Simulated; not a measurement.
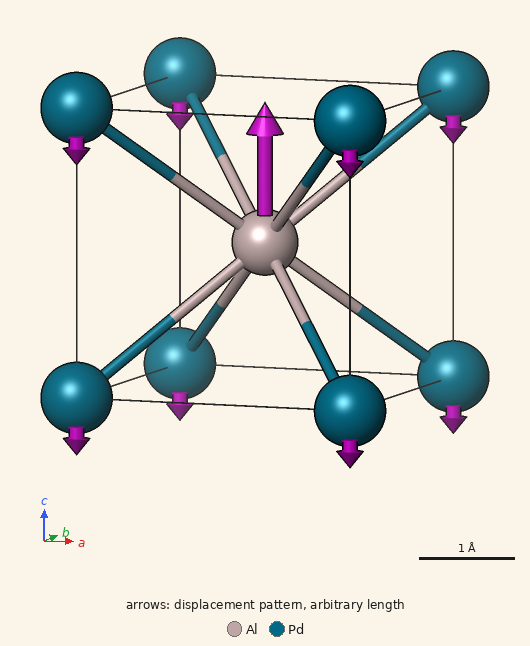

The lowest optical mode of solid AlPd (a generated structure), space group Pm-3m (No. 221), at the zone centre. Displacements are drawn as purple arrows; their common scale and sign are arbitrary. The picture is a ball-and-stick view of the cell of the calculation, seen slightly off an axis.

All numbers below come from an electronic-structure code, DFT PBE, scalar-relativistic, plane waves, PAW. Settings: plane-wave cutoff 420 eV; k-point mesh 18 × 18 × 18; occupations fermi dirac; smearing width 0.15 eV; no spin polarisation.

The frequencies depend somewhat on the k-mesh and the smearing.

### Is this crystal at a minimum with respect to the drawn distortion?

Yes: this softest mode has a real frequency, and so have all others here. That speaks for this wave vector alone: the rest of the zone isn't judged here. This is the T₁u mode (triply degenerate; one member of the set is drawn) at 223 cm⁻¹, the only optical level, infrared-active by symmetry. The Al sublattice moves against the Pd sublattice, along c; the kinetic energy is shared as Al 80 %, Pd 20 %. In this calculation the crystal has no gap, so free carriers would screen its infrared response.

The PBE phonon run behind this took 32 s (wall time) on one thread of Intel Xeon 6975P-C (Granite Rapids), with a peak memory of 0.92 GiB. Launch command: `dft run input.yaml --threads 1 --pin off --max-ram 2560MiB --backend cpu --events-out ev --progress --plain --runs-dir out`. The host was shared with other jobs. The program was a development build.
